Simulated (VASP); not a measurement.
CaTlCl3: band-structure calculation

- system: CaTlCl3 (P4/mmm, 5 atoms in the cell)
- method: DFT, PBE, plane waves, PAW (VASP 6.6.1)

The structure was built on a prototype by a generator; it need not be a known phase. The geometry comes from this level: r2SCAN (a point of a series of strains). It belongs to a series of runs on one base structure; here: uniaxial_z strain -5.0%.

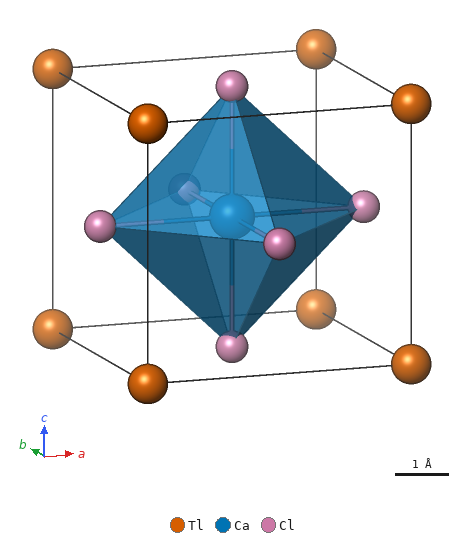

Fig. 1: The structure (polyhedral view of the cell of the calculation, seen slightly off an axis; polyhedra are completed across the faces of the cell).

INCAR:
```
ENCUT = 520.000000
SIGMA = 0.020000
EDIFF = 1.00e-07
GGA = PE
PREC = Accurate
IBRION = -1
ISIF = 2
ISMEAR = -1
NBANDS = 30
NELM = 120
NSW = 0
LASPH = .TRUE.
LCHARG = .FALSE.
LWAVE = .FALSE.
LREAL = .FALSE.
```

KPOINTS:
```
KPOINTS created by Atomic Simulation Environment
0
Gamma
6 6 6
0 0 0
```

KPOINTS_OPT:
```
special points
6
Reciprocal
0.0000000000 0.0000000000 0.0000000000 1
0.0000000000 0.5000000000 0.0000000000 1
0.5000000000 0.5000000000 0.0000000000 1
0.5000000000 0.5000000000 0.5000000000 1
0.0000000000 0.5000000000 0.5000000000 1
0.0000000000 0.0000000000 0.5000000000 1
```

POSCAR:
```
Tl Ca Cl
 1.0000000000000000
     5.3350941568000003    0.0000000000000000    0.0000000000000000
     0.0000000000000000    5.3350941568000003    0.0000000000000000
     0.0000000000000000    0.0000000000000000    5.0683394488999998
 Tl  Ca  Cl
   1   1   3
Cartesian
  0.0000000000000000  0.0000000000000000  0.0000000000000000
  2.6675470784000002  2.6675470784000002  2.5341697244499999
  2.6675470784000002  2.6675470784000002  0.0000000000000000
  2.6675470784000002  0.0000000000000000  2.5341697244499999
  0.0000000000000000  2.6675470784000002  2.5341697244499999
```

Run on 1 CPU thread, shared host.

Command:
```bash
mpirun -np 1 vasp_std
```

OSZICAR:
```
N       E                     dE             d eps       ncg     rms          rms(c)
DAV:   1     0.341750994387E+03    0.34175E+03   -0.21032E+04  2400   0.131E+03
DAV:   2     0.522469661503E+01   -0.33653E+03   -0.32668E+03  3122   0.317E+02
DAV:   3    -0.189138656159E+02   -0.24139E+02   -0.24009E+02  3422   0.779E+01
DAV:   4    -0.197770914940E+02   -0.86323E+00   -0.86163E+00  4006   0.121E+01
DAV:   5    -0.197988881361E+02   -0.21797E-01   -0.21796E-01  3380   0.132E+00    0.531E+00
DAV:   6    -0.188957806530E+02    0.90311E+00   -0.13348E+00  2666   0.480E+00    0.362E+00
DAV:   7    -0.186604861157E+02    0.23529E+00   -0.76634E-01  2920   0.373E+00    0.194E+00
DAV:   8    -0.186442205981E+02    0.16266E-01   -0.16067E-01  2918   0.193E+00    0.381E-01
DAV:   9    -0.186452678757E+02   -0.10473E-02   -0.15695E-02  2984   0.573E-01    0.203E-01
DAV:  10    -0.186461271175E+02   -0.85924E-03   -0.21290E-03  2920   0.278E-01    0.131E-01
DAV:  11    -0.186462296243E+02   -0.10251E-03   -0.34140E-04  3052   0.866E-02    0.582E-02
DAV:  12    -0.186462512431E+02   -0.21619E-04   -0.14988E-04  2716   0.616E-02    0.109E-02
DAV:  13    -0.186462553792E+02   -0.41361E-05   -0.21064E-05  3182   0.208E-02    0.563E-03
DAV:  14    -0.186462557095E+02   -0.33031E-06   -0.19479E-06  3036   0.623E-03    0.239E-03
DAV:  15    -0.186462559362E+02   -0.22673E-06   -0.47787E-07  2686   0.345E-03    0.125E-03
DAV:  16    -0.186462560633E+02   -0.12714E-06   -0.70773E-08  2062   0.141E-03    0.424E-04
DAV:  17    -0.186462560476E+02    0.15711E-07   -0.31126E-08  1598   0.905E-04
   1 F= -.18646256E+02 E0= -.18646256E+02  d E =-.187080E-12
       N       E                     dE             ncg
DAV:   1     0.360272853928E+04   -0.52947E+04      360
DAV:   2     0.163181221505E+04   -0.19709E+04      452
DAV:   3     0.149038792187E+04   -0.14142E+03      522
DAV:   4     0.148620725739E+04   -0.41807E+01      544
DAV:   5     0.148604921031E+04   -0.15805E+00      554
DAV:   6     0.148604628298E+04   -0.29273E-02      450
DAV:   7     0.148604607921E+04   -0.20377E-03      568
DAV:   8     0.148604607743E+04   -0.17798E-05      518
DAV:   9     0.148604607739E+04   -0.46661E-07      400
```

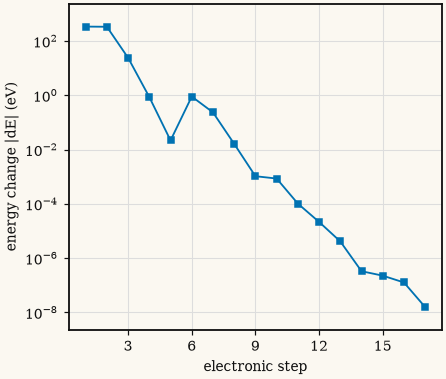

Fig. 2: Convergence of the self-consistent field: energy change |dE| against the electronic step. It takes 17 electronic steps. The density is held fixed in the first few steps, and dE rises again when its update begins.

Parts of OUTCAR:
```
k-points           NKPTS =     40   k-points in BZ     NKDIM =     40   number of bands    NBANDS=     30

   NELECT =      44.0000    total number of electrons

   dimension x,y,z NGX =    40 NGY =   40 NGZ =   40
   dimension x,y,z NGXF=    80 NGYF=   80 NGZF=   80

  energy-cutoff  :      520.00
  volume of cell :      144.26
      direct lattice vectors                 reciprocal lattice vectors
     5.335094157  0.000000000  0.000000000     0.187438116  0.000000000  0.000000000
     0.000000000  5.335094157  0.000000000     0.000000000  0.187438116  0.000000000
     0.000000000  0.000000000  5.068339449     0.000000000  0.000000000  0.197303281

 k-points in reciprocal lattice and weights: KPOINTS created by Atomic Simulation Env
   0.00000000  0.00000000  0.00000000       0.005
   0.16666667  0.00000000  0.00000000       0.019
   0.33333333  0.00000000  0.00000000       0.019
   0.50000000  0.00000000  0.00000000       0.009
   0.16666667  0.16666667  0.00000000       0.019
   0.33333333  0.16666667  0.00000000       0.037
   0.50000000  0.16666667  0.00000000       0.019
   0.33333333  0.33333333  0.00000000       0.019
   0.50000000  0.33333333  0.00000000       0.019
   0.50000000  0.50000000  0.00000000       0.005
   0.00000000  0.00000000  0.16666667       0.009
   0.16666667  0.00000000  0.16666667       0.037
   0.33333333  0.00000000  0.16666667       0.037
   0.50000000  0.00000000  0.16666667       0.019
   0.16666667  0.16666667  0.16666667       0.037
   0.33333333  0.16666667  0.16666667       0.074
   0.50000000  0.16666667  0.16666667       0.037
   0.33333333  0.33333333  0.16666667       0.037
   0.50000000  0.33333333  0.16666667       0.037
   0.50000000  0.50000000  0.16666667       0.009
   0.00000000  0.00000000  0.33333333       0.009
   0.16666667  0.00000000  0.33333333       0.037
   0.33333333  0.00000000  0.33333333       0.037
   0.50000000  0.00000000  0.33333333       0.019
   0.16666667  0.16666667  0.33333333       0.037
   0.33333333  0.16666667  0.33333333       0.074
   0.50000000  0.16666667  0.33333333       0.037
   0.33333333  0.33333333  0.33333333       0.037
   0.50000000  0.33333333  0.33333333       0.037
   0.50000000  0.50000000  0.33333333       0.009
   0.00000000  0.00000000  0.50000000       0.005
   0.16666667  0.00000000  0.50000000       0.019
   0.33333333  0.00000000  0.50000000       0.019
   0.50000000  0.00000000  0.50000000       0.009
   0.16666667  0.16666667  0.50000000       0.019
   0.33333333  0.16666667  0.50000000       0.037
   0.50000000  0.16666667  0.50000000       0.019
   0.33333333  0.33333333  0.50000000       0.019
   0.50000000  0.33333333  0.50000000       0.019
   0.50000000  0.50000000  0.50000000       0.005

 E-fermi :   0.8895

 k-point     1 :       0.0000    0.0000    0.0000
  band No.  band energies     occupation
      1     -37.3874      2.00000
      2     -18.5283      2.00000
      3     -18.4783      2.00000
      4     -18.4783      2.00000
      5     -12.7486      2.00000
      6     -12.3141      2.00000
      7     -12.2484      2.00000
      8      -8.8812      2.00000
      9      -8.8795      2.00000
     10      -8.8758      2.00000
     11      -8.8754      2.00000
     12      -8.8754      2.00000
     13      -2.7610      2.00000
     14      -1.5285      2.00000
     15      -1.5285      2.00000
     16      -1.3876      2.00000
     17      -0.2794      2.00000
     18      -0.2794      2.00000
     19      -0.2096      2.00000
     20       0.0028      2.00000
     21       0.0028      2.00000
     22       0.0194      2.00000
     23       6.1111      0.00000
     24       6.1111      0.00000
     25       6.1394      0.00000
     26       6.4400      0.00000
     27       6.4400      0.00000
     28       6.6106      0.00000
     29       7.6103      0.00000
     30       7.6189      0.00000

 k-point     2 :       0.1667    0.0000    0.0000
  band No.  band energies     occupation
      1     -37.3874      2.00000
      2     -18.5282      2.00000
      3     -18.4906      2.00000
      4     -18.4782      2.00000
      5     -12.7180      2.00000
      6     -12.3050      2.00000
      7     -12.2388      2.00000
      8      -8.8825      2.00000
      9      -8.8806      2.00000
     10      -8.8767      2.00000
     11      -8.8754      2.00000
     12      -8.8753      2.00000
     13      -2.8991      2.00000
     14      -1.4722      2.00000
     15      -1.4223      2.00000
     16      -1.3329      2.00000
     17      -0.3531      2.00000
     18      -0.2980      2.00000
     19      -0.2690      2.00000
     20      -0.1157      2.00000
     21      -0.0186      2.00000
     22      -0.0114      2.00000
     23       5.7293      0.00000
     24       6.0585      0.00000
     25       6.1291      0.00000
     26       6.1561      0.00000
     27       6.6616      0.00000
     28       6.6698      0.00000
     29       7.6573      0.00000
     30       7.9659      0.00000

 k-point     3 :       0.3333    0.0000    0.0000
  band No.  band energies     occupation
      1     -37.3872      2.00000
      2     -18.5279      2.00000
      3     -18.5148      2.00000
      4     -18.4779      2.00000
      5     -12.6618      2.00000
      6     -12.2893      2.00000
      7     -12.2109      2.00000
      8      -8.8861      2.00000
      9      -8.8830      2.00000
     10      -8.8793      2.00000
     11      -8.8752      2.00000
     12      -8.8732      2.00000
     13      -3.1006      2.00000
     14      -1.4418      2.00000
     15      -1.3239      2.00000
     16      -1.1870      2.00000
     17      -0.5634      2.00000
     18      -0.4726      2.00000
     19      -0.3676      2.00000
     20      -0.0926      2.00000
     21      -0.0275      2.00000
     22      -0.0171      2.00000
     23       4.8139      0.00000
     24       5.8684      0.00000
     25       6.0052      0.00000
     26       6.1660      0.00000
     27       7.1187      0.00000
     28       7.2275      0.00000
     29       7.6798      0.00000
     30       8.2245      0.00000

 k-point     4 :       0.5000    0.0000    0.0000
  band No.  band energies     occupation
      1     -37.3872      2.00000
      2     -18.5278      2.00000
      3     -18.5267      2.00000
      4     -18.4778      2.00000
      5     -12.6365      2.00000
      6     -12.2831      2.00000
      7     -12.1921      2.00000
      8      -8.8880      2.00000
      9      -8.8841      2.00000
     10      -8.8806      2.00000
     11      -8.8752      2.00000
     12      -8.8720      2.00000
     13      -3.1792      2.00000
     14      -1.5393      2.00000
     15      -1.2067      2.00000
     16      -1.0675      2.00000
     17      -0.7167      2.00000
     18      -0.6293      2.00000
     19      -0.4004      2.00000
     20      -0.0240      2.00000
     21      -0.0085      2.00000
     22       0.0172      2.00000
     23       4.4343      0.00000
     24       5.7759      0.00000
     25       5.9035      0.00000
     26       6.1851      0.00000
     27       7.4334      0.00000
     28       7.5833      0.00000
     29       7.6864      0.00000
     30       8.2794      0.00000

 k-point     5 :       0.1667    0.1667    0.0000
  band No.  band energies     occupation
      1     -37.3873      2.00000
      2     -18.5281      2.00000
      3     -18.4905      2.00000
      4     -18.4903      2.00000
      5     -12.6882      2.00000
      6     -12.2928      2.00000
      7     -12.2314      2.00000
      8      -8.8837      2.00000
      9      -8.8800      2.00000
     10      -8.8767      2.00000
     11      -8.8767      2.00000
     12      -8.8754      2.00000
     13      -2.9978      2.00000
     14      -1.4207      2.00000
     15      -1.4017      2.00000
     16      -1.2798      2.00000
     17      -0.4982      2.00000
     18      -0.2929      2.00000
     19      -0.2297      2.00000
     20      -0.1400      2.00000
     21      -0.1026      2.00000
     22      -0.0737      2.00000
     23       5.4292      0.00000
     24       5.9942      0.00000
     25       6.0331      0.00000
     26       6.3823      0.00000
     27       6.6372      0.00000
     28       6.7065      0.00000
     29       7.9082      0.00000
     30       8.0976      0.00000

 [... the levels of 34 k-points are left out ...]

 k-point    40 :       0.5000    0.5000    0.5000
  band No.  band energies     occupation
      1     -37.3862      2.00000
      2     -18.6230      2.00000
      3     -18.5248      2.00000
      4     -18.5248      2.00000
      5     -12.1948      2.00000
      6     -12.1754      2.00000
      7     -12.1754      2.00000
      8      -8.8731      2.00000
      9      -8.8725      2.00000
     10      -8.8689      2.00000
     11      -8.8658      2.00000
     12      -8.8658      2.00000
     13      -2.6595      2.00000
     14      -2.4665      2.00000
     15      -1.7649      2.00000
     16      -1.7649      2.00000
     17      -1.6486      2.00000
     18      -1.2438      2.00000
     19      -1.0704      2.00000
     20       0.2802      2.00000
     21       0.3498      2.00000
     22       0.3498      2.00000
     23       6.1626      0.00000
     24       6.2056      0.00000
     25       6.2056      0.00000
     26       8.1885      0.00000
     27       8.3583      0.00000
     28       8.3583      0.00000
     29       8.7001      0.00000
     30       8.7004      0.00000

  Total        1.4524908      1.4524908      4.6739606      0.0000000     -0.0000000      0.0000000
  in kB       16.1314760     16.1314760     51.9093695      0.0000000     -0.0000000      0.0000000
  external PRESSURE =      28.0574405 kB  Pullay stress =       0.0000000 kB

 POSITION                                       TOTAL-FORCE (eV/Angst)
 -----------------------------------------------------------------------------------
      0.00000      0.00000      0.00000         0.000000      0.000000      0.000000
      2.66755      2.66755      2.53417         0.000000      0.000000      0.000000
      2.66755      2.66755      0.00000         0.000000      0.000000      0.000000
      2.66755      0.00000      2.53417         0.000000      0.000000      0.000000
      0.00000      2.66755      2.53417         0.000000      0.000000      0.000000
 -----------------------------------------------------------------------------------
    total drift:                                0.000000      0.000000     -0.000000

  FREE ENERGIE OF THE ION-ELECTRON SYSTEM (eV)
  ---------------------------------------------------
  free  energy   TOTEN  =       -18.6462560476 eV

  energy  without entropy=      -18.6462560476  energy(sigma->0) =      -18.64625605
```

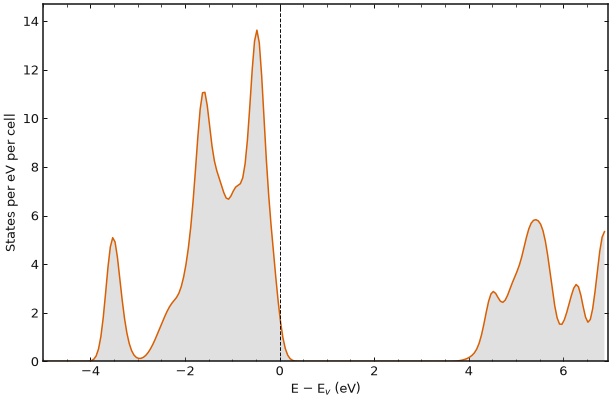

Fig. 3: Density of states (the curve is built from the levels of the k mesh with Gaussians 0.3 eV wide, which also blur the band edges), with energies from the valence-band top. There is a gap of 3.91 eV on the k-point mesh. Small ripples come from the finite k-point mesh.

Key numbers:

| quantity | value |
| --- | --- |
| outcome | converged |
| space group (tolerance 0.01 Å) | P4/mmm (123) |
| electrons treated | 44 |
| free energy | −18.6463 eV |
| Fermi energy | 0.889 eV |
| band gap | 3.91 eV |
| pressure | 2.81 GPa |
| largest force (length of the vector) | under 0.001 eV/Å |
| wall time | 3.1 min |
| peak memory | 0.4 GiB |

Notes:

Spin–orbit coupling is left out, which matters for Tl.

Hardware: one MPI rank of Intel Xeon Platinum 8488C. The machine was shared with other jobs.
